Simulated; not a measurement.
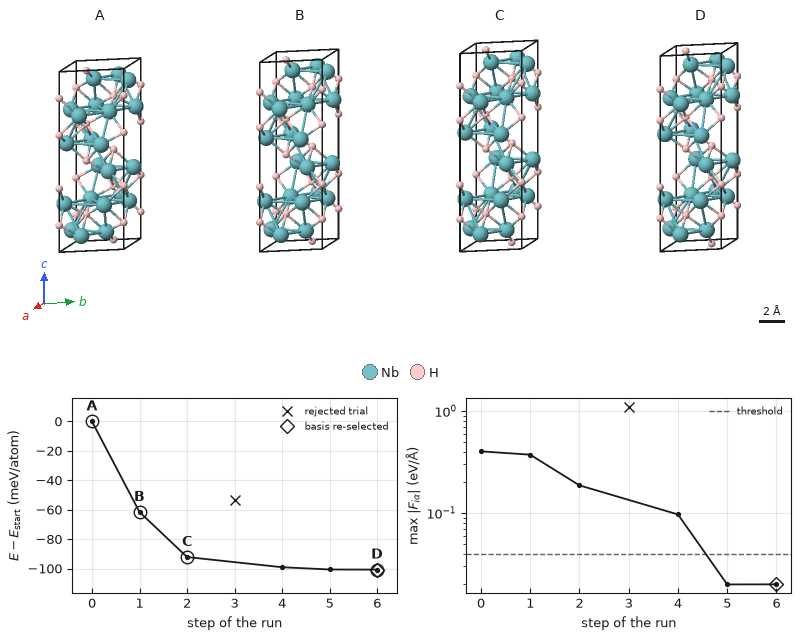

Frames of a relaxation of crystalline Nb3H2 (built on the corundum_167 type) (coarse preliminary run), marked on the history of the run. A ball-and-stick model of the conventional cell (3 times the calculation's cell), seen slightly off an axis. Lengths and directions refer to the drawn axes.

Case: corundum type (R-3c, No. 167).

Method: DFT PBE, scalar-relativistic, plane waves, PAW. Settings: plane-wave cutoff 420 eV; k-point mesh 6 × 6 × 6; occupations gaussian; smearing width 0.1 eV; no spin polarisation; cell and atoms relaxed; force threshold 0.04 eV/Å; at most 70 steps.

Q: What happens along the run?

A: The largest moves relative to the cell, 0.35 Å, are those of H atoms. Largest moves by element: H 0.35 Å, Nb 0.17 Å. Cell: a = b 5.364 → 5.092 Å (−5.1 %), c 14.644 → 15.878 Å (+8.4 %). Volume −2.3 %. Some distances before and after: Nb–Nb 3.230 → 2.908 Å, Nb–Nb 2.953 → 3.165 Å, Nb–Nb 2.845 → 3.004 Å, H–Nb 2.090 → 2.170 Å. Bond angles that change, for instance: Nb–H–Nb 101.2° → 84.2°, Nb–H–Nb 164.2° → 176.9°, Nb–H–Nb 79.6° → 88.6°. The space group stays R-3c (No. 167). Over 4 accepted moves (6 points after the start) the energy falls by 101 meV per atom. Largest force component: 0.4 eV/Å at the start, 0.02 eV/Å at the end. Pressure: −0.58 GPa at the start and 0.15 GPa at the end. The line search rejected the trial step at point 3 of the run, counted from 0. The SCF was repeated once at an unchanged geometry on a basis and grid sized afresh for the cell, which shifted the energy by 0.1 meV per atom at most. Energy changes below include the shifts from bases selected anew. From step 0 to 1: H atoms move most (0.14 Å), volume −2.1 %, energy −61.6 meV per atom. From step 1 to 2: H atoms move most (0.10 Å), volume +2.4 %, energy −30.6 meV per atom. From step 2 to 6: H atoms move most (0.11 Å), volume −2.5 %, energy −8.5 meV per atom.

```csv
step,"E − E(0), meV/atom","largest force component, eV/Å","pressure, GPa","volume, Å³/atom",note
0,0.00,0.4024,-0.58,12.161,
1,-61.56,0.3732,1.61,11.904,
2,-92.15,0.1866,-3.74,12.186,
3,-53.31,1.1045,9.38,11.367,rejected
4,-99.07,0.0968,1.17,11.827,
5,-100.61,0.0199,0.15,11.884,
6,-100.70,0.0200,0.15,11.884,"same geometry, new basis"
```

Run time: the PBE cell relaxation behind this (10 atoms in its input) took 76 s of wall time on one thread of Intel Xeon Platinum 8375C (Ice Lake), with a peak memory of 0.54 GiB. The command was `dft run input.yaml --threads 1 --pin off --max-ram 2560MiB --backend cpu --events-out ev --progress --plain --runs-dir out`. The host was shared, and the program was a development build.
